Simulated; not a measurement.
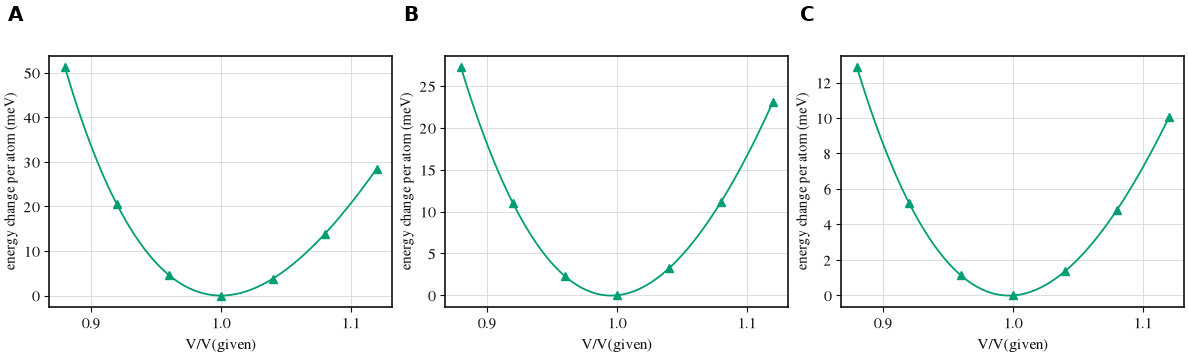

Each panel shows the energy change per atom against V/V(given) for one of these solids: Ba, Im-3m (No. 229), 63.4 Å³/atom; Cd, P6/mmm (No. 191), 23.7 Å³/atom; Li, Pm-3m (No. 221), 20.4 Å³/atom.

Calculation: plane-wave DFT, scalar-relativistic PAW made under PBE with cores redone for the functional, no dispersion; the given relaxed cell is scaled uniformly, energy at zero smearing counts from the unscaled cell, pressure at the given Fermi-Dirac smearing is positive in compression. Level: PBE, no spin polarisation.

Question: Which panel belongs to which solid?

Answer: A is Cd (energy change per atom from 0.00 meV to 51.27 meV, V0 23.66 Å³/atom, B0 35.4 GPa); B is Ba (energy change per atom from 0.00 meV to 27.26 meV, V0 63.17 Å³/atom, B0 8.78 GPa); C is Li (energy change per atom from 0.00 meV to 12.87 meV, V0 20.38 Å³/atom, B0 12.3 GPa).

Cost: 21 timed runs behind this (PBE equation of state) took 1.7 to 13 s of wall time each (median 6.4 s), on one thread (processor not recorded). The program was a development build.
